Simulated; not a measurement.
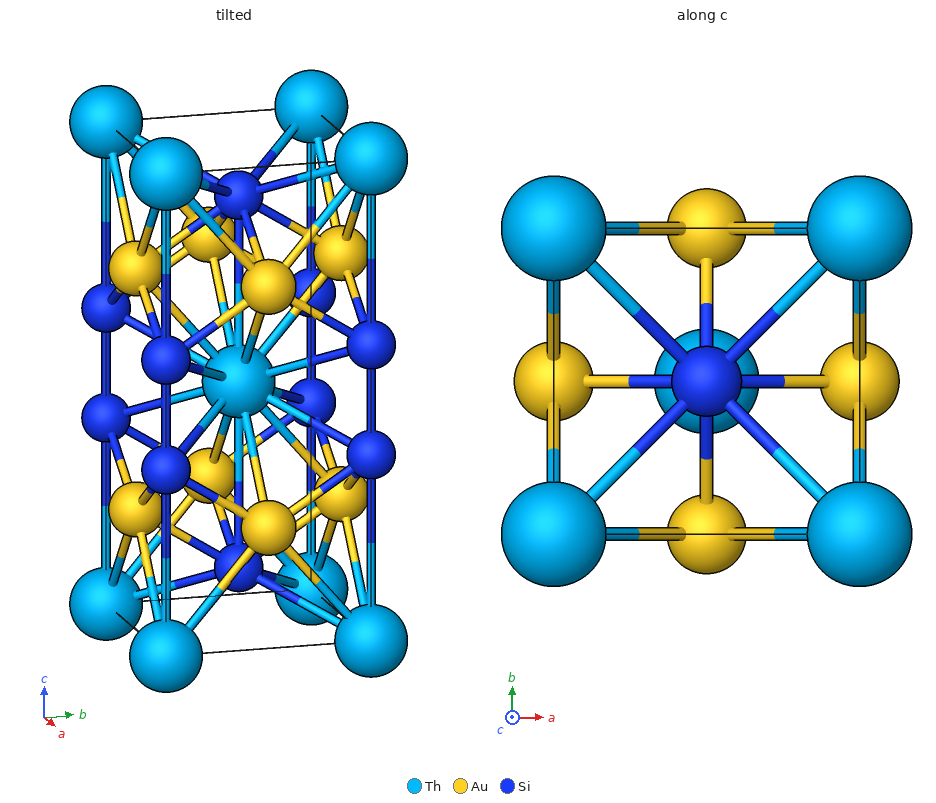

Drawn in the ball-and-stick manner and seen slightly off an axis and along the c axis. The lines enclose the conventional unit cell; boundary atoms appear with their images. Cell: a = 4.36 Å, b = 4.36 Å, c = 10.18 Å, α = 90.00°, β = 90.00°, γ = 90.00°.

Starting structure: a structure type known for this compound. Earlier steps of the study may have refined or changed the cell and positions. The program was used for an electronic-structure calculation on it.

In words:

Answer. The material is ThSi2Au2. The atoms follow space group I4/mmm (No. 139); the Bravais lattice is body-centred tetragonal. Among the common structure types it is ThCr₂Si₂ type. The cell comprises 2 formula units: 2 Th, 4 Si, 4 Au. The coordination shell of Th holds ten Si and eight Au (about 3.3 to 3.9 Å to Si, 3.4 Å to Au). Si bonds to five Th, four Au and one Si (about 3.3 to 3.9 Å to Th, 2.6 Å to Au, 2.3 Å to Si). The bonds build a three-dimensional framework.

Run with DFT PBE, scalar-relativistic, plane waves, PAW and these settings: E_cut = 420 eV, k-points about 0.20 Å⁻¹ apart, Gaussian smearing of 0.05 eV, no spin polarisation.

How large a gap does the method give, if there is one?

Answer. No gap: in this calculation bands cross the Fermi level.

List the Bader charges.

Answer. Th +1.78 e; Si +0.01 e; Au -0.90 e.

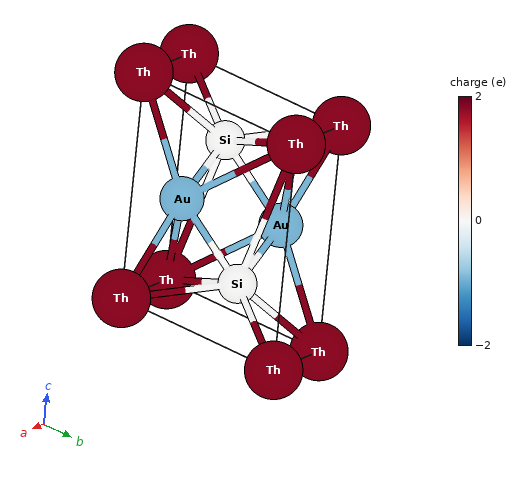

The atoms coloured by those charges. The run's cell of 5 atoms is drawn in a reduced setting, so axes and origin can differ from the first picture.

Is the structure in equilibrium?

Answer. Yes. All forces vanish to within 0.01 eV/Å. The pressure is 0.0 GPa, close to zero.

A run of the PBE single point behind this (5 atoms in its input) needed 30 s of wall time on 4 threads of Arm Neoverse V2, with a peak memory of 1 GiB. The command was `dft run input.yaml --threads 4 --pin off --max-ram 8192MiB --backend cpu --events-out ev --progress --plain --runs-dir out`. The host was shared with other jobs. The program was a development build.
